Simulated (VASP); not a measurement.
**MgO$_{2}$: geometry relaxation (part 4 of 4)**

MgO$_{2}$ (I4/mcm, 6 atoms in the cell); Kohn-Sham DFT of a periodic cell, PBE, VASP PAW PBE potentials, recommended, no spin polarisation (VASP 6.6.1); cutoff 520 eV, 16×16×16 k-mesh, Gaussian smearing of 0.02 eV. The structure was built on a prototype by a generator; it need not be a known phase.

Geometry of the input (Å; fractional positions):
```
-1.9997  1.9997  2.3729
1.9997  -1.9997  2.3729
1.9997  1.9997  -2.3729
Mg 0.2500  0.2500  0.0000
Mg 0.7500  0.7500  0.0000
O  0.1151  0.6151  0.7302
O  0.6151  0.8849  0.5000
O  0.8849  0.3849  0.2698
O  0.3849  0.1151  0.5000
```

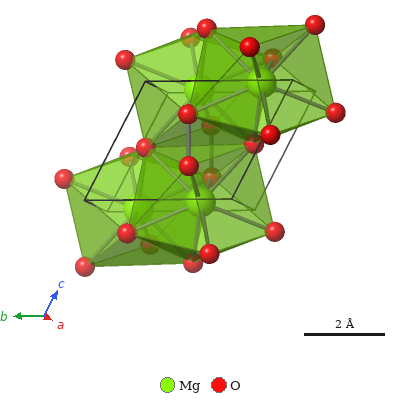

**Figure 1.** The starting structure (polyhedral view of the cell of the calculation, seen at an oblique angle; polyhedra are completed across the faces of the cell). An atom can appear more than once, as a periodic image.

Key numbers:

```json
{"quantity": "outcome", "value": "converged"}
{"quantity": "space group (tolerance 0.01 Å)", "value": "I4/mcm (140)"}
{"quantity": "electrons treated", "value": "28"}
{"quantity": "free energy", "value": "−28.0044 eV"}
{"quantity": "gap on the k-point mesh", "value": "3.72 eV"}
{"quantity": "pressure", "value": "103.97 GPa"}
{"quantity": "final volume", "value": "37.65 Å³"}
{"quantity": "largest force (length of the vector) at the end", "value": "0.001 eV/Å"}
{"quantity": "final cell", "value": "a = 3.681 Å, b = 3.681 Å, c = 3.681 Å, α = 114.27°, β = 114.27°, γ = 100.24°"}
{"quantity": "hardware", "value": "8 threads of Intel Xeon (Granite Rapids), 128 GiB of memory available, shared host"}
{"quantity": "wall time", "value": "2.2 min (CPU time 15 min)"}
{"quantity": "peak memory", "value": "0.36 GiB"}
```

Notes:

The cell was relaxed to the target pressure of the input; what is minimised is then the enthalpy E + pV.
